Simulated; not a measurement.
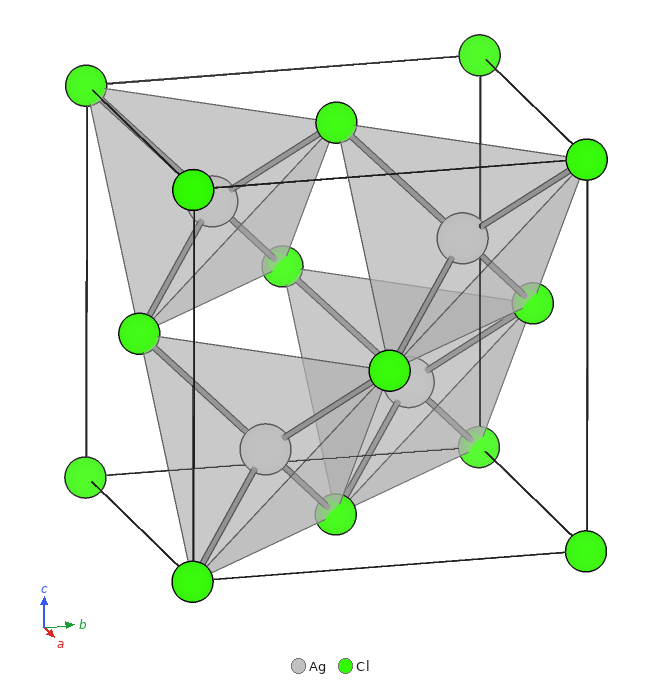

Crystal structure, polyhedral style, seen slightly off an axis. Atoms at the boundary of the drawn cell (a repeat of the simulation cell) (the box) are drawn once for each face, edge or corner they touch.

AgCl, a = 6.007 Å, b = 6.007 Å, c = 6.007 Å, α = 89.61°, β = 89.61°, γ = 89.61°. Strictly the space group is R3m (No. 160, within 0.01 Å). It is a distorted form of a face-centred cubic structure, space group F-43m (No. 216) within 0.25 Å: zinc blende (sphalerite type). It goes back to a structure type filled with these elements by a generator (whether the compound takes this form wasn't checked). The cell was then strained or its atoms displaced on purpose. It was run through an electronic-structure code as a DFT input.

This one geometry was computed with an electronic-structure code (DFT, plane waves, PAW) at three levels of theory: HSE06, r2SCAN and PBE. It was relaxed with r2SCAN and then strained.

**How does the band gap change with the level of theory?**

PBE: a gap of 1.25 eV, direct; r2SCAN: a gap of 1.64 eV, direct; HSE06: a gap of 2.71 eV, direct.

**Collect the results in a table.**

| level | cutoff (eV) | k-mesh of the run's cell | gap (eV) | pressure (GPa) |
| --- | --- | --- | --- | --- |
| HSE06 | 420 | 6×6×6 | 2.71 | 0.7 |
| r2SCAN | 500 | 8×8×8 | 1.64 | -0.3 |
| PBE | 420 | 8×8×8 | 1.25 | 0.8 |

Gaps are taken on the k-mesh, the band path or extra points of each run.

Wall time of the runs with 2 atoms in the input: PBE single point, 4.8 s; r2SCAN single point, 11 s; HSE06 single point, 2.7 min. They ran on 4 threads (processor not recorded). Launch command: `dft run input.yaml --threads 4 --pin off --max-ram 3686MiB --backend cpu --events-out ev --progress --plain --runs-dir out`. Each time covers all that its run computed. The program was a development build.
